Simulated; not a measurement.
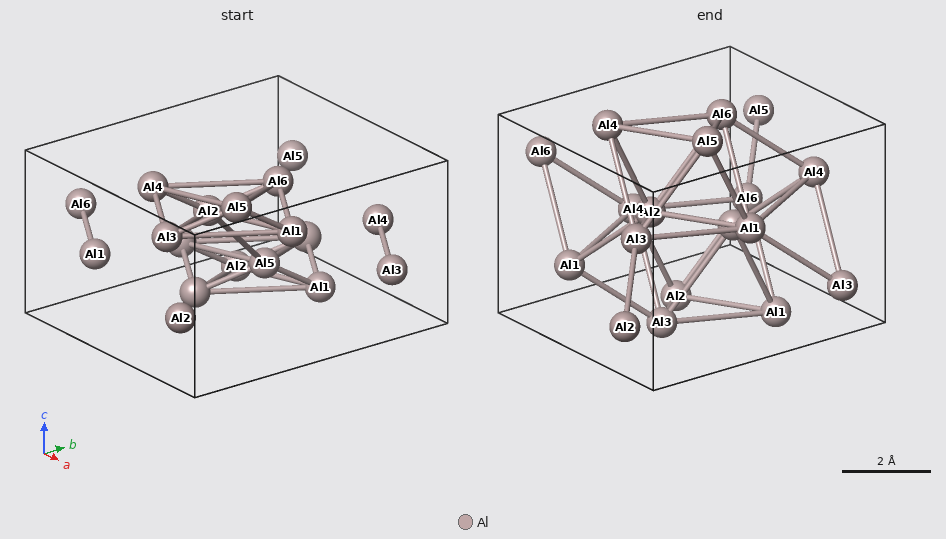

The structure of solid Al (built on the S_148 type) (coarse preliminary run) before (left) and after (right) a relaxation, at one scale.

The picture is a ball-and-stick view of the conventional cell (3 times the calculation's cell), seen slightly off an axis. Lengths and directions refer to the drawn axes.

Case: S type (R-3, No. 148).

Method: DFT PBE, scalar-relativistic, plane waves, PAW. Settings: plane-wave cutoff 420 eV; k-point mesh 6 × 6 × 6; occupations gaussian; smearing width 0.1 eV; no spin polarisation; cell and atoms relaxed; force threshold 0.04 eV/Å; at most 70 steps.

> Describe what moved and what it gained.

The largest moves relative to the cell, 0.76 Å, are those of Al1, Al2, Al3, Al4, Al5 and Al6. Al5 goes roughly along [1 1 3]. The drawn cell changes as follows: a = b 9.691 → 8.876 Å (−8.4 %), c 3.803 → 4.635 Å (+21.9 %); the volume changes by +2.2 %. Among the contacts that change: Al1–Al5 1.861 → 2.836 Å, Al1–Al4 3.881 → 2.921 Å, Al1–Al5 (another image) 3.434 → 2.836 Å, Al1–Al2 3.099 → 2.765 Å. New near contacts form: Al1–Al4 (3.88 → 2.92 Å), Al2–Al5 (3.88 → 2.92 Å), Al3–Al6 (3.88 → 2.92 Å). Bond angles that change, for instance: Al5–Al1–Al6 102.6° → 59.9°. The space group (tolerance 0.01 Å) goes from R-3 (No. 148) to R-3c (No. 167). The energy falls by 3552 meV per atom in 9 accepted moves (12 points after the start). Largest force component: 11 eV/Å at the start, 0.0051 eV/Å at the end. Pressure: 65.81 GPa at the start and 0.04 GPa at the end. The line search rejected the trial step at point 7 of the run, counted from 0. The SCF was repeated twice at an unchanged geometry on a basis and grid sized afresh for the cell, which shifted the energy by 5.3 meV per atom at most.

The PBE cell relaxation behind this (6 atoms in its input) needed 51 s (wall time) on one thread (processor not recorded). The program was a development build.
